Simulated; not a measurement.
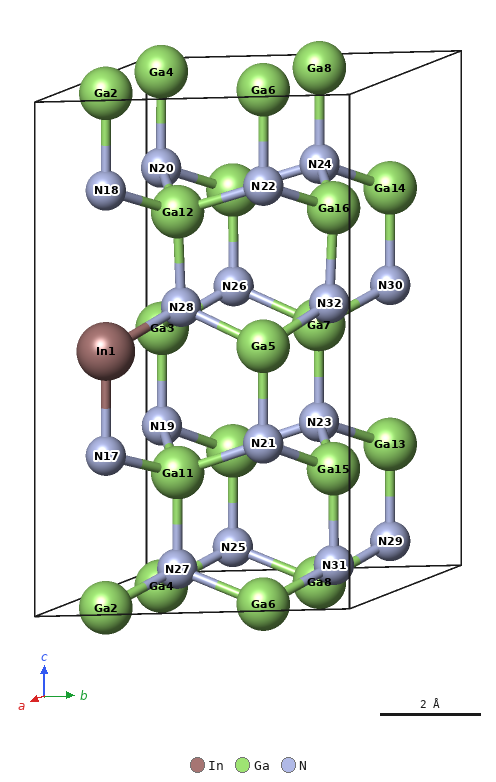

Figure 1. The structure as given in the input (ball-and-stick view of the cell of the calculation, seen slightly off an axis; atoms are numbered from 1 in the order of the input). Near neighbours in the crystal (not all of them lie inside the picture): In has 4 N at 2.09 to 2.12 Å; Ga has 4 N at 1.92 to 1.97 Å; N has 3 Ga at 1.92 to 1.94 Å and 1 In at 2.09 to 2.12 Å; N has 4 Ga at 1.95 to 1.97 Å.

**What a change does: single-point calculation on InGa15N16**

System: InGa15N16 (32 atoms in the cell).
Method of run A: DFT PBEsol, scalar-relativistic, plane waves, PAW, no spin polarisation.

The structure was built on a prototype by a generator; it need not be a known phase. Text and figures count atoms from 1; the logs count them from 0 in places.

Input file, run A:
```yaml
crystal:
  lattice:
    - [6.4094451231, -2.9e-09, 0.0]
    - [-3.2047225641, -5.5507422993, 0.0]
    - [0.0, 0.0, -10.4412379428]
  atoms:
    - { symbol: In, position: [0.8333333333, 0.1666666667, 0.498777636] }
    - { symbol: Ga, position: [0.8333333333, 0.1666666667, 0.0005187594] }
    - { symbol: Ga, position: [0.3342200083, 0.1684400166, 0.5012414399] }
    - { symbol: Ga, position: [0.3325673487, 0.1651346974, 0.0001929884] }
    - { symbol: Ga, position: [0.8315599834, 0.6657799917, 0.5012414399] }
    - { symbol: Ga, position: [0.8348653026, 0.6674326513, 0.0001929884] }
    - { symbol: Ga, position: [0.3342200083, 0.6657799917, 0.5012414399] }
    - { symbol: Ga, position: [0.3325673487, 0.6674326513, 0.0001929884] }
    - { symbol: Ga, position: [0.1699076146, 0.3349538073, 0.2465853121] }
    - { symbol: Ga, position: [0.169642488, 0.334821244, 0.7536638029] }
    - { symbol: Ga, position: [0.6650461927, 0.3349538073, 0.2465853121] }
    - { symbol: Ga, position: [0.665178756, 0.334821244, 0.7536638029] }
    - { symbol: Ga, position: [0.1666666667, 0.8333333333, 0.2514728814] }
    - { symbol: Ga, position: [0.1666666667, 0.8333333333, 0.7501452657] }
    - { symbol: Ga, position: [0.6650461927, 0.8300923854, 0.2465853121] }
    - { symbol: Ga, position: [0.665178756, 0.830357512, 0.7536638029] }
    - { symbol: "N", position: [0.8333333333, 0.1666666667, 0.2960939732] }
    - { symbol: "N", position: [0.8333333333, 0.1666666667, 0.8117749099] }
    - { symbol: "N", position: [0.3337323397, 0.1674646794, 0.3122967753] }
    - { symbol: "N", position: [0.3322319138, 0.1644638276, 0.8136560021] }
    - { symbol: "N", position: [0.8325353206, 0.6662676603, 0.3122967753] }
    - { symbol: "N", position: [0.8355361724, 0.6677680862, 0.8136560021] }
    - { symbol: "N", position: [0.3337323397, 0.6662676603, 0.3122967753] }
    - { symbol: "N", position: [0.3322319138, 0.6677680862, 0.8136560021] }
    - { symbol: "N", position: [0.1683032777, 0.3341516389, 0.0596942402] }
    - { symbol: "N", position: [0.1863387085, 0.3431693543, 0.5680166516] }
    - { symbol: "N", position: [0.6658483611, 0.3341516389, 0.0596942402] }
    - { symbol: "N", position: [0.6568306457, 0.3431693543, 0.5680166516] }
    - { symbol: "N", position: [0.1666666667, 0.8333333333, 0.0636752188] }
    - { symbol: "N", position: [0.1666666667, 0.8333333333, 0.5614997179] }
    - { symbol: "N", position: [0.6658483611, 0.8316967223, 0.0596942402] }
    - { symbol: "N", position: [0.6568306457, 0.8136612915, 0.5680166516] }
basis:
  ecutwfc: 420
kpoints:
  mp_grid: { grid: [6, 6, 4] }
  band_path: { path: [[0.0, 0.0, 0.0], [0.05, 0.0, 0.0]], npoints: 1 }
hamiltonian:
  xc: pbesol
scf:
  occupations: { method: gaussian, width: 0.02 }
  n_extra_bands: 19
output:
  forces: true
  stress: true
  eigenvalues: true
  write_density: true
  write_potential: true
  elf: true
  volumetric_format: npy
```

Launched with:
```bash
dft run input.yaml --threads 8 --pin off --max-ram 22528MiB --backend cpu --events-out ev --progress --plain --runs-dir out
```

Hardware: 8 threads of Intel Xeon (Granite Rapids), 32 GiB of memory available, shared host.

Output, shortened to warnings, some set-up lines, iterations and results (run A):
```
Basis set: ecut = 420 eV, 7295 PW (Γ), exchange–correlation on 90×90×144 points (8 copies of the dense FFT grid, shifted against one another)
Symmetry: 6 space group operations
k-points: 24 of 144 (time reversal used)
Initial density: superposition of atomic densities (neutral atoms: chi_scale 0, normalization atom), corrected by the library's trained network
[...]
SCF iter   1: F=—  HF=-67746.299409 eV  |F-HF|=—  |Δ(HF+E_count)|=         —  Δρ=1.28e-2  dr2=6.02e-1  ethr=1.77e-3  ⟨swp⟩=6.3  Hψ=13591  notcnv=0  defer=78
SCF iter   2: F=—  HF=-67746.129181 eV  |F-HF|=—  |Δ(HF+E_count)|=   1.70e-1  Δρ=2.05e-3  dr2=1.62e-2  ethr=2.09e-4  ⟨swp⟩=2.0  Hψ=5743  notcnv=0  defer=326
SCF iter   3: F=—  HF=-67746.126685 eV  |F-HF|=—  |Δ(HF+E_count)|=   2.50e-3  Δρ=9.29e-4  dr2=2.67e-3  ethr=5.63e-6  ⟨swp⟩=2.0  Hψ=5075  notcnv=0  defer=326
SCF iter   4: F=—  HF=-67746.126781 eV  |F-HF|=—  |Δ(HF+E_count)|=   9.59e-5  Δρ=2.64e-4  dr2=2.72e-4  ethr=9.28e-7  ⟨swp⟩=3.0  Hψ=7629  notcnv=0  defer=326
SCF iter   5: F=—  HF=-67746.126686 eV  |F-HF|=—  |Δ(HF+E_count)|=   9.45e-5  Δρ=1.19e-4  dr2=3.78e-5  ethr=9.43e-8  ⟨swp⟩=2.0  Hψ=7011  notcnv=0  defer=326
SCF iter   6: F=—  HF=-67746.126615 eV  |F-HF|=—  |Δ(HF+E_count)|=   7.08e-5  Δρ=3.49e-5  dr2=4.32e-6  ethr=1.31e-8  ⟨swp⟩=2.0  Hψ=6676  notcnv=0  defer=326
SCF iter   7: F=—  HF=-67746.126617 eV  |F-HF|=—  |Δ(HF+E_count)|=   2.09e-6  Δρ=1.44e-5  dr2=7.17e-7  ethr=1.50e-9  ⟨swp⟩=2.0  Hψ=7049  notcnv=0  defer=326
SCF iter   8: F=-67746.126618 eV  HF=-67746.126617 eV  |F-HF|=5.98e-8  |Δ(HF+E_count)|=   8.27e-9  Δρ=4.54e-6  dr2=6.53e-8  ethr=3.47e-11  ⟨swp⟩=12.9  Hψ=30342  notcnv=0
SCF 1 converged in 8 iterations: F = -67746.126618 eV  dr2 = 6.53e-8
NSCF: frozen V_eff on 2 k-points
SCF converged after 8 iterations
Free energy (F): -67746.126618 eV
Harris-Foulkes:  -67746.126617 eV  (|F-HF|=5.98e-8)
Internal energy: -67746.126618 eV  (E = F + TS)
E sigma→0 (E₀):  -67746.126618 eV
Fermi energy:    10.472576 eV
--- Per-component energies (eV) ---
  E_band       = -97.669461
  E_kinetic    = 4074.429949
  E_local      = -30573.680730  (includes V_loc(G=0)·N_el)
  E_nonlocal   = 7549.676040
  E_hartree    = 13960.233532
  E_xc         = -2187.062977
  E_vxc        = -2182.411804  (∫ρ·V_xc dr)
  E_paw        = -35350.727960  (= ΣΔE_a)
  E_vpaw       = -6886.151831  (= ΣTr[D̂ρ^β])
  E_aug_tail   = 0.000638  (compensation charges beyond the density's cutoff)
  E_ewald      = -25232.625260
  E_core_change = 13.630151  (= ΣΔE_core)
  E_smearing   = -0.000000  (= −TS)
  E_closure    = 0.000000  (closes the sum)
  Σ components = -67746.126618   (vs F -67746.126618, Δ=0.00e0)
--- Forces (eV/Å), atoms counted from 1 ---
  atom   1  In     0.00000000    -0.00000000    -0.00055315
  atom   2  Ga     0.00000000    -0.00000000     0.00104671
  atom   3  Ga     0.00000000     0.00043592    -0.00000359
  atom   4  Ga    -0.00000000    -0.00013661    -0.00091989
  atom   5  Ga     0.00037752    -0.00021796    -0.00000359
  atom   6  Ga    -0.00011831     0.00006831    -0.00091989
  atom   7  Ga    -0.00037752    -0.00021796    -0.00000359
  atom   8  Ga     0.00011831     0.00006831    -0.00091989
  atom   9  Ga     0.00017658    -0.00010195    -0.00024782
  atom  10  Ga     0.00028606    -0.00016515    -0.00006617
  atom  11  Ga    -0.00017658    -0.00010195    -0.00024782
  atom  12  Ga    -0.00028606    -0.00016515    -0.00006617
  atom  13  Ga    -0.00000000     0.00000000    -0.00006414
  atom  14  Ga    -0.00000000     0.00000000    -0.00095420
  atom  15  Ga     0.00000000     0.00020390    -0.00024782
  atom  16  Ga     0.00000000     0.00033031    -0.00006617
  atom  17  N      0.00000000    -0.00000000    -0.00003648
  atom  18  N      0.00000000    -0.00000000    -0.00038772
  atom  19  N      0.00000000     0.00008006    -0.00018184
  atom  20  N      0.00000000     0.00010064     0.00054715
  atom  21  N      0.00006933    -0.00004003    -0.00018184
  atom  22  N      0.00008716    -0.00005032     0.00054715
  atom  23  N     -0.00006933    -0.00004003    -0.00018184
  atom  24  N     -0.00008716    -0.00005032     0.00054715
  atom  25  N      0.00024007    -0.00013861     0.00057598
  atom  26  N      0.00029149    -0.00016829     0.00007931
  atom  27  N     -0.00024007    -0.00013861     0.00057598
  atom  28  N     -0.00029149    -0.00016829     0.00007931
  atom  29  N     -0.00000000     0.00000000     0.00057704
[...]
```

The input of run B differs as follows (lines with − go, lines with + come):
```diff
-  ecutwfc: 420
+  ecutwfc: 500
-  xc: pbesol
+  xc: r2scan
```

Predict how the results change.

The total energies belong to different methods, so their difference says nothing on which is more stable or more accurate. The gap on the mesh goes from 1.62 to 2.07 eV. The largest force goes from 0.001 to 0.049 eV/Å. The functional changes from PBEsol to r2SCAN. The number of SCF iterations is the same. The plane waves at Γ go from 7295 to 9417. On the same kind of shared host run B took about 1.7 times as long.

Output, shortened to warnings, some set-up lines, iterations and results (run B):
```
Basis set: ecut = 500 eV, 9417 PW (Γ), exchange–correlation on 192×192×320 points (64 copies of the dense FFT grid, shifted against one another)
Symmetry: 6 space group operations
k-points: 24 of 144 (time reversal used)
Initial density: superposition of atomic densities (neutral atoms: chi_scale 0, normalization atom), corrected by the library's trained network
[...]
SCF iter   1: F=—  HF=-68641.632477 eV  |F-HF|=—  |Δ(HF+E_count)|=         —  Δρ=1.23e-2  dr2=2.20e-1  dr2_τ=1.50e0  ethr=1.77e-3  ⟨swp⟩=6.0  Hψ=13484  notcnv=0  defer=121
SCF iter   2: F=—  HF=-68642.129390 eV  |F-HF|=—  |Δ(HF+E_count)|=   4.97e-1  Δρ=5.80e-3  dr2=7.73e-2  dr2_τ=2.60e-3  ethr=7.63e-5  ⟨swp⟩=3.0  Hψ=8332  notcnv=0  defer=322
SCF iter   3: F=—  HF=-68642.124588 eV  |F-HF|=—  |Δ(HF+E_count)|=   4.80e-3  Δρ=3.61e-3  dr2=2.13e-2  dr2_τ=7.24e-4  ethr=2.68e-5  ⟨swp⟩=3.0  Hψ=7109  notcnv=0  defer=322
SCF iter   4: F=—  HF=-68642.124513 eV  |F-HF|=—  |Δ(HF+E_count)|=   7.50e-5  Δρ=3.35e-4  dr2=2.34e-4  dr2_τ=5.30e-5  ethr=7.41e-6  ⟨swp⟩=2.0  Hψ=4636  notcnv=0  defer=322
SCF iter   5: F=—  HF=-68642.124740 eV  |F-HF|=—  |Δ(HF+E_count)|=   2.27e-4  Δρ=1.27e-4  dr2=4.03e-5  dr2_τ=3.50e-6  ethr=8.13e-8  ⟨swp⟩=2.0  Hψ=7046  notcnv=0  defer=322
SCF iter   6: F=—  HF=-68642.124942 eV  |F-HF|=—  |Δ(HF+E_count)|=   2.03e-4  Δρ=5.54e-5  dr2=1.14e-5  dr2_τ=1.95e-6  ethr=1.40e-8  ⟨swp⟩=2.0  Hψ=7081  notcnv=0  defer=322
SCF iter   7: F=—  HF=-68642.124940 eV  |F-HF|=—  |Δ(HF+E_count)|=   1.88e-6  Δρ=1.14e-5  dr2=3.55e-7  dr2_τ=3.70e-8  ethr=3.95e-9  ⟨swp⟩=2.0  Hψ=7033  notcnv=0  defer=322
SCF iter   8: F=-68642.124941 eV  HF=-68642.124941 eV  |F-HF|=3.94e-8  |Δ(HF+E_count)|=   3.57e-7  Δρ=4.78e-6  dr2=7.31e-8  dr2_τ=7.35e-9  ethr=3.47e-11  ⟨swp⟩=15.5  Hψ=32912 …
SCF 1 converged in 8 iterations: F = -68642.124941 eV  dr2 = 7.31e-8
  Residual-converged pass: ⟨swp⟩=1.0  Hψ=4008  notcnv=0  max |occ|·‖R‖ = 7.0e-9 eV (tolerance 1.0e-8 eV)  dr2=7.31e-8  dr2_τ=7.35e-9  dr2_onsite=2.66e-8  max |Δocc| = 0.0e0
NSCF: frozen V_eff on 2 k-points
SCF converged after 8 iterations
Free energy (F): -68642.124941 eV
Harris-Foulkes:  -68642.124941 eV  (|F-HF|=3.94e-8)
Internal energy: -68642.124941 eV  (E = F + TS)
E sigma→0 (E₀):  -68642.124941 eV
Fermi energy:    10.572404 eV
--- Per-component energies (eV) ---
  E_band       = -229.745786
  E_kinetic    = 4081.511035
  E_local      = -30627.316556  (includes V_loc(G=0)·N_el)
  E_nonlocal   = 7563.179995
  E_hartree    = 14046.438041
  E_xc         = -2085.621231
  E_vxc        = -2343.405884  (∫ρ·V_xc dr)
  E_paw        = -36378.387107  (= ΣΔE_a)
  E_vpaw       = -7126.189765  (= ΣTr[D̂ρ^β])
  E_aug_tail   = -0.000323  (compensation charges beyond the density's cutoff)
  E_vtau       = 129.597381  (kinetic-family band-sum trace: ∫τ·v_τ [+ j·A + Jᵃ·Aᵃ] dr)
  E_ewald      = -25232.625260
  E_core_change = -9.303535  (= ΣΔE_core)
  E_smearing   = -0.000000  (= −TS)
  E_closure    = -0.000000  (closes the sum)
  Σ components = -68642.124941   (vs F -68642.124941, Δ=0.00e0)
--- Forces (eV/Å), atoms counted from 1 ---
  atom   1  In     0.00000000    -0.00000000    -0.01641852
  atom   2  Ga     0.00000000    -0.00000000    -0.00433148
  atom   3  Ga    -0.00000000    -0.03368043    -0.03546576
  atom   4  Ga    -0.00000000    -0.00389768     0.00239781
  atom   5  Ga    -0.02916811     0.01684022    -0.03546576
  atom   6  Ga    -0.00337549     0.00194884     0.00239781
  atom   7  Ga     0.02916811     0.01684022    -0.03546576
  atom   8  Ga     0.00337549     0.00194884     0.00239781
  atom   9  Ga    -0.01436419     0.00829317     0.01231870
  atom  10  Ga     0.01305714    -0.00753854     0.00720906
  atom  11  Ga     0.01436419     0.00829317     0.01231870
  atom  12  Ga    -0.01305714    -0.00753854     0.00720906
  atom  13  Ga    -0.00000000     0.00000000     0.00318157
  atom  14  Ga     0.00000000     0.00000000    -0.01577278
  atom  15  Ga    -0.00000000    -0.01658633     0.01231870
  atom  16  Ga     0.00000000     0.01507709     0.00720906
  atom  17  N      0.00000000    -0.00000000     0.04493032
  atom  18  N     -0.00000000    -0.00000000     0.00940629
  atom  19  N      0.00000000     0.00147724     0.00875650
  atom  20  N     -0.00000000    -0.00219873    -0.00342025
  atom  21  N      0.00127933    -0.00073862     0.00875650
  atom  22  N     -0.00190416     0.00109937    -0.00342025
  atom  23  N     -0.00127933    -0.00073862     0.00875650
  atom  24  N      0.00190416     0.00109937    -0.00342025
  atom  25  N      0.00293276    -0.00169323    -0.00239239
[...]
```

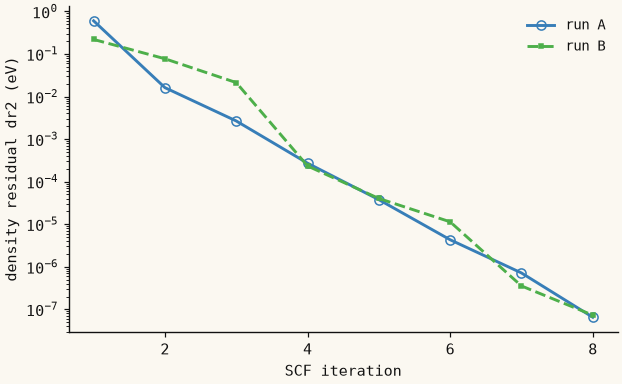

Figure 2. Convergence of the two runs: density residual dr2 against the SCF iteration. Run A takes 8 iterations in all, and run B takes 8.

The two runs side by side:

| quantity | run A | run B |
| --- | --- | --- |
| outcome | converged | converged |
| free energy per atom (eV) | −2117.0665 | −2145.0664 |
| gap on the mesh (eV) | 1.62 | 2.07 |
| pressure (GPa) | 0.00 | 0.10 |
| largest force (eV/Å) | 0.001 | 0.049 |
| SCF iterations | 8 | 8 |
| irreducible k-points | 24 | 24 |
| plane waves at Γ | 7295 | 9417 |
| wall time (shared host) | 17 s | 29 s |
